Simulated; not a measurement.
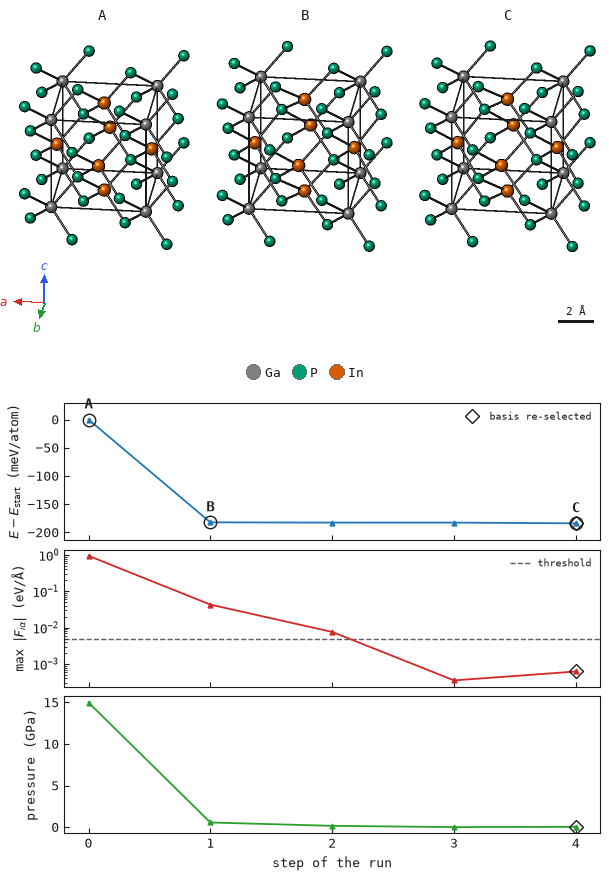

Frames of a relaxation of solid In3GaP4 (a generated structure, set up in P-43m), marked on the history of the run. Style: ball-and-stick. Shown: the cell of the calculation, from a free direction.

Method: DFT, PBE, plane waves, PAW.

Input file:
```yaml
crystal:
  lattice:
    - [5.5512805733, 0.0, 0.0]
    - [0.0, 5.5512805733, 0.0]
    - [0.0, 0.0, 5.5512805733]
  atoms:
    - { symbol: Ga, position: [0.0, 0.0, 0.0] }
    - { symbol: P, position: [0.25, 0.25, 0.25] }
    - { symbol: In, position: [0.5, 0.5, 0.0] }
    - { symbol: P, position: [0.75, 0.75, 0.25] }
    - { symbol: In, position: [0.5, 0.0, 0.5] }
    - { symbol: P, position: [0.75, 0.25, 0.75] }
    - { symbol: In, position: [0.0, 0.5, 0.5] }
    - { symbol: P, position: [0.25, 0.75, 0.75] }
kpoints:
  mp_grid: { grid: [4, 4, 4] }
hamiltonian:
  xc: pbe
scf:
  occupations: { method: fermi_dirac, width: 0.02 }
relax:
  f_tol: 0.005
  cell: {}
output:
  write_density: true
  write_potential: true
  elf: true
  volumetric_format: npy
```

Launched with:
```bash
dft run input.yaml --threads 4 --pin off --max-ram 6451MiB --backend cpu --events-out ev --progress --plain --runs-dir out
```

**What happens along the run?**

The largest moves relative to the cell, 0.11 Å, are those of P2, P4, P6 and P8. P4 goes along [1 1 −1]. Ga and In stay in place. The drawn cell changes as follows: a = b = c 5.551 → 5.844 Å (+5.3 %); the volume changes by +16.7 %. Near-neighbour distances that change, for instance: In3–P4 2.404 → 2.569 Å, Ga1–P2 2.404 → 2.421 Å. Bond angles that change, for instance: P2–In7–P8 109.5° → 114.1°, In3–P6–In5 109.5° → 107.1°, Ga1–P6–In3 109.5° → 111.8°. The space group stays P-43m (No. 215). The energy falls by 184 meV per atom in 3 accepted moves (4 points after the start). The largest force component goes from 0.95 to 0.00062 eV/Å. The pressure goes from 14.99 to 0.04 GPa. At 1 point the geometry stayed and the basis and grid were re-selected for the new cell (energy shift of 1.3 meV per atom at most each time). Cost: 4.1 s on 4 threads of AMD EPYC 9B45 (Zen 5) (shared host), peak memory 0.62 GiB. Energy changes below include the shifts from bases selected anew. From step 0 to 1: P atoms move most (0.12 Å), volume +15.6 %, energy −182 meV per atom. From step 1 to 4: volume +0.9 %, energy −1.7 meV per atom.
